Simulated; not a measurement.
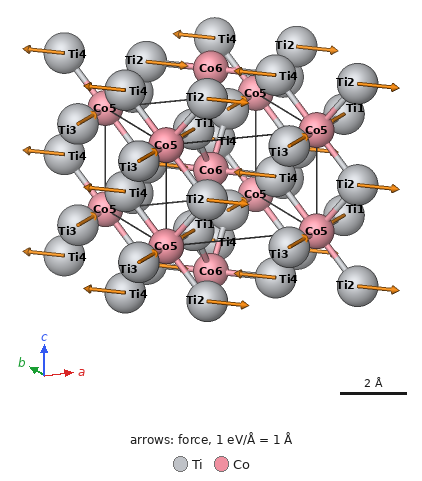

Starting geometry of crystalline Ti$_{2}$Co (built on the rutile_136 type) (coarse preliminary run) with the computed forces as orange arrows. A ball-and-stick model of the cell of the calculation, seen slightly off an axis.

Case: rutile type (P4_2/mnm, No. 136).

The calculation used an electronic-structure code, DFT PBE, scalar-relativistic, plane waves, PAW.

Input file:
```yaml
crystal:
  lattice:
    - [4.9611271302, 0.0, 0.0]
    - [0.0, 4.9611271302, 0.0]
    - [0.0, 0.0, 3.1954669521]
  atoms:
    - { symbol: Ti, position: [0.306, 0.306, 0.0] }
    - { symbol: Ti, position: [0.194, 0.806, 0.5] }
    - { symbol: Ti, position: [0.694, 0.694, 0.0] }
    - { symbol: Ti, position: [0.806, 0.194, 0.5] }
    - { symbol: Co, position: [0.0, 0.0, 0.0] }
    - { symbol: Co, position: [0.5, 0.5, 0.5] }
basis:
  ecutwfc: 420
kpoints:
  mp_grid: { grid: [4, 4, 6] }
hamiltonian:
  xc: pbe
scf:
  occupations: { method: gaussian, width: 0.1 }
  lower_state_search: "off"
output:
  forces: true
  stress: true
  eigenvalues: true
relax:
  adjacent_minimum: "off"
  f_tol: 0.04
  max_steps: 70
  cell: { stress_tol: 0.4 }
```

Launched with:
```bash
dft run input.yaml --threads 1 --pin off --max-ram 2560MiB --backend cpu --events-out ev --progress --plain --runs-dir out
```

Question: What follows when this structure is relaxed?

Answer: It isn't relaxed: the largest force vector, on Ti atoms, is 1.41 eV/Å. The atoms end up moving mostly along the starting forces (cosine between the two patterns 1.00). The largest moves relative to the cell, 0.067 Å, are those of Ti1, Ti2, Ti3 and Ti4. Ti1 goes along [−1 −1 0]. Co stays in place. The volume changes by +34.1 %, with a = b 4.961 → 5.435 Å (+9.6 %), c 3.195 → 3.571 Å (+11.8 %). Some distances before and after: Ti1–Ti3 2.722 → 3.116 Å, Ti1–Ti1 3.195 → 3.571 Å, Ti1–Ti2 3.002 → 3.292 Å, Ti1–Co6 2.099 → 2.370 Å. The space group stays P4_2/mnm (No. 136). Over 8 accepted moves (10 points after the start) the energy falls by 721 meV per atom. The largest force component goes from 0.99 to 0.00035 eV/Å. Pressure: 62.60 GPa at the start and −0.04 GPa at the end. At 2 points the geometry stayed and the basis and grid were re-selected for the new cell (energy shift of 22.1 meV per atom at most each time).

The PBE cell relaxation behind this (6 atoms in its input) took 1.7 min (wall time) on one thread of Arm Neoverse V1, with a peak memory of 0.43 GiB. The host was shared with other jobs. The program was a development build.
